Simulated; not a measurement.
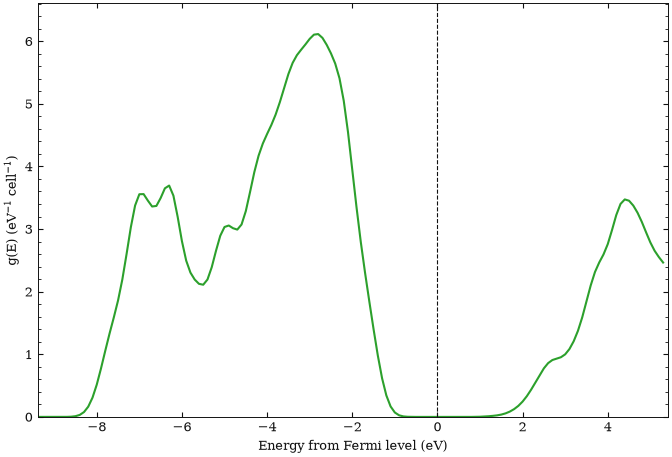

Density of states. Energies are counted from the Fermi level. The DOS curve is built from the levels of the k mesh with Gaussians 0.55 eV wide, which also blur the band edges; ripples of that width can come from the mesh.

System: AlGaN₂ (ordered alloy on zincblende lattice), space group P-4m2 (No. 115), 8 atoms in the cell, relaxed with r2SCAN.

```
Al N Ga
1.0
     3.13790    0.00000    0.00000
     0.00000    3.13790    0.00000
     0.00000    0.00000    8.85069
Al N Ga
2 4 2
Direct
  0.50000 0.00000 0.87890
  0.00000 0.50000 0.12110
  0.50000 0.50000 0.00000
  0.00000 0.00000 0.24084
  0.50000 0.50000 0.50000
  0.00000 0.00000 0.75916
  0.50000 0.00000 0.37099
  0.00000 0.50000 0.62901
```

Level of theory: PBE, built-in PAW set, no spin polarisation, no spin-orbit coupling, 8×8×4 k mesh, 420 eV cutoff.

### Metal or insulator, going by the density of states?

There is a gap; over the k points computed it is 2.76 eV (direct to within 0.02 eV).

LDA, GGA and most meta-GGA functionals understate gaps. The cell is at 5 GPa in this functional. The cell was built by a generator and needn't be a form met in nature.

Run time: the PBE band structure behind this (8 atoms in its input) needed 7.5 s of wall time on 2 threads of AMD EPYC 7R13 (Zen 3), with a peak memory of 0.63 GiB. Command: `dft run input.yaml --threads 2 --pin off --max-ram 20275MiB --backend cpu --events-out ev --progress --plain --runs-dir out`. The host was shared with other jobs. The program was a development build.
